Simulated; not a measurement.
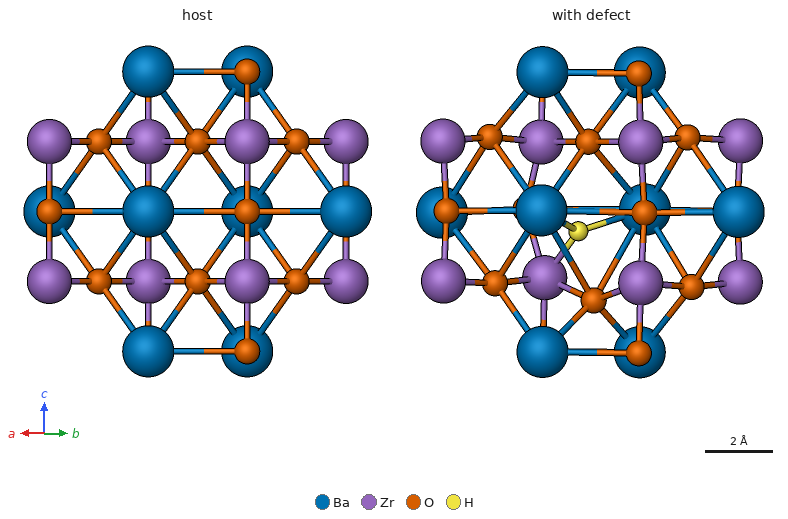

Left: perfect BaZrO$_{3}$. Right: the same region with one point defect, after relaxing the atoms in a supercell of 40 sites. A ball-and-stick model of the atoms within 5.4 Å of one point, in a slice 4.2 Å thick across the line of sight, seen along [110].

Theory: DFT, PBEsol, PAW, plane waves. Settings: plane-wave cutoff 420 eV; k-point mesh 1 × 1 × 1; mesh shifted by (0.25, 0.25, 0.25); no spin polarisation. Fermi-Dirac smearing of 0.01 eV. A uniform background neutralises the charged cell. The axes drawn are those of the host's conventional cell.

> What kind of defect was made?

An extra hydrogen atom is put between the host's atoms (an interstitial).

The charge state of the cell is −1.

> How does the lattice respond?

The H atom starts at a place that has, in the undisturbed host, about 4 O at 2.09 Å, 2 Ba at 2.09 Å around it and ends with 1 Zr at 1.96 Å, 2 O at 2.17 Å. Of the host's atoms, an oxygen atom moves furthest from its site, by 0.60 Å. The H atom itself moves about 0.85 Å from where it was put, the exact value depending on how a shift of the host is counted.

Limits of the set-up: the periodic images lie only 8.4 Å apart, so the values are limited by the cell's size; the cell is charged, on a uniform background, and energies carry no finite-size correction.

Time and hardware: the PBEsol relaxation behind this (41 atoms in its input) took 46 s (wall time) on 7 threads of Arm Neoverse V2. Command: `dft run in.yaml --threads 7 --pin off --max-ram 13300MiB --runs-dir r --events-out ev --progress --plain`. The machine was shared, so the time is rough. The program was a development build.
